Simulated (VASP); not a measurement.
CaS

The calculation's input:

```
PREC = Accurate
ENCUT = 520
EDIFF = 1E-6
ISMEAR = 0
SIGMA = 0.02
LREAL = False
LASPH = True
NELM = 60
ALGO = Normal
ISIF = 2
LWAVE = False
LCHARG = True
GGA = CA
LVHAR = True
```

Command:

```sh
cat potpaw_LDA.64/Ca_sv/POTCAR potpaw_LDA.64/S/POTCAR > POTCAR
mpirun -np 1 vasp_std > vasp.out
```

Below, planes, directions and counts refer to the conventional cell (a = 5.57 Å, b = 5.57 Å, c = 5.57 Å, α = 90.00°, β = 90.00°, γ = 90.00°).

Space group Fm-3m; a generated structure, not necessarily the stable one.

Method: VASP 6.6.1, Kohn-Sham DFT of a periodic cell, LDA, VASP PAW LDA potentials, recommended.

**What will maps of the valence pseudo-density show?**

Ca–S (2.79 Å): ρ is about 0.22 e/Å³ halfway.

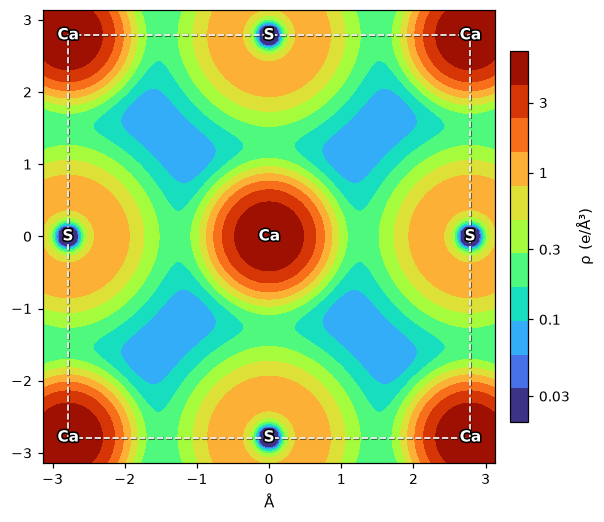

Computed valence pseudo-density on the (100) plane of the conventional cell. 

The density is the valence pseudo-density of a PAW calculation; it isn't the true density close to the nuclei.

Timing: the VASP run behind this (2 atoms in its input) needed 11 s of wall time on one MPI rank of Intel Xeon Platinum 8559C (Emerald Rapids). The host was shared with other jobs.
